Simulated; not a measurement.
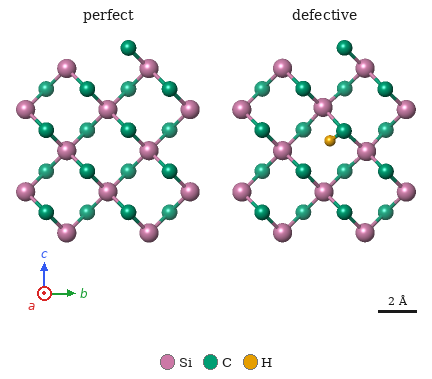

Left: perfect SiC. Right: the same region with one point defect, after relaxing the atoms in a supercell of 64 sites. The picture is a ball-and-stick view of the atoms within 5.4 Å of one point, in a slice 3.4 Å thick across the line of sight, seen along the a axis.

Computed with DFT, PBEsol, PAW, plane waves. (plane-wave cutoff 420 eV; k-point mesh 1 × 1 × 1; mesh shifted by (0.25, 0.25, 0.25); collinear spin) Fermi-Dirac smearing of 0.01 eV. A uniform background neutralises the charged cell. The axes drawn are those of the host's conventional cell.

Q: Which defect is it?

A: An extra hydrogen atom is put between the host's atoms (an interstitial).

The charge state of the cell is +2.

Q: What does the relaxation do around it?

A: The H atom starts at a place that has, in the undisturbed host, about 4 C at 1.88 to 1.89 Å, 6 Si at 2.17 to 2.18 Å around it and ends with 1 C at 1.13 Å. Of the host's atoms, a silicon atom moves furthest from its site, by 0.14 Å. The H atom itself moves about 0.69 Å from where it was put, the exact value depending on how a shift of the host is counted. The cell's net moment is 0.95 μB.

Limits of the set-up: the cell is charged, on a uniform background, and energies carry no finite-size correction.

The PBEsol relaxation behind this (65 atoms in its input) took 97 s (wall time) on 7 threads of Arm Neoverse V2. The command was `dft run in.yaml --threads 7 --pin off --max-ram 13300MiB --runs-dir r --events-out ev --progress --plain`. The machine was shared with other jobs. The program was a development build.
